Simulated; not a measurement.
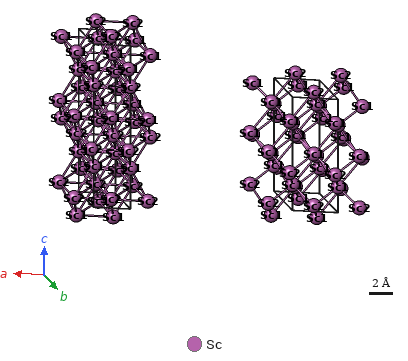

Two geometries of solid Sc (built on the grey arsenic (A7)_166 type) (coarse preliminary run), drawn at one scale. One is the start of a relaxation, the other its converged end. The picture is a ball-and-stick view of the conventional cell (3 times the calculation's cell), seen from a free direction. Lengths and directions refer to the drawn axes.

Level of theory: DFT PBE, scalar-relativistic, plane waves, PAW. Settings: plane-wave cutoff 420 eV; k-point mesh 6 × 6 × 6; occupations gaussian; smearing width 0.1 eV; no spin polarisation; cell and atoms relaxed; force threshold 0.04 eV/Å; at most 70 steps.

Q: Which one is relaxed?

A: The left one is the relaxed one. Case: grey arsenic (A7) type (R-3m, No. 166). The largest moves relative to the cell, 0.36 Å, are those of Sc1 and Sc2. Sc2 goes along −c. The volume changes by −5.6 %, with a = b 4.023 → 3.259 Å (−19.0 %), c 11.191 → 16.108 Å (+43.9 %). Among the contacts that change: Sc1–Sc1 4.023 → 3.259 Å, Sc1–Sc2 2.693 → 3.278 Å, Sc1–Sc2 (another image) 3.317 → 3.278 Å. Among the angles between lasting bonds that change: Sc2–Sc1–Sc2 96.7° → 59.6°, Sc2–Sc1–Sc2 93.4° → 120.4°, Sc2–Sc1–Sc2 164.8° → 180.0°. The space group, which depends on the tolerance, stays R-3m (No. 166). After 12 accepted moves (14 points after the start) the energy has fallen by 1027 meV per atom. Largest force component: 2.3 eV/Å at the start, 0.00081 eV/Å at the end. Pressure: 0.25 GPa at the start and −0.02 GPa at the end. The SCF was repeated twice at an unchanged geometry on a basis and grid sized afresh for the cell, which shifted the energy by 41.3 meV per atom at most.

Time and hardware: the PBE cell relaxation behind this (2 atoms in its input) took 12 s of wall time on one thread (processor not recorded). The program was a development build.
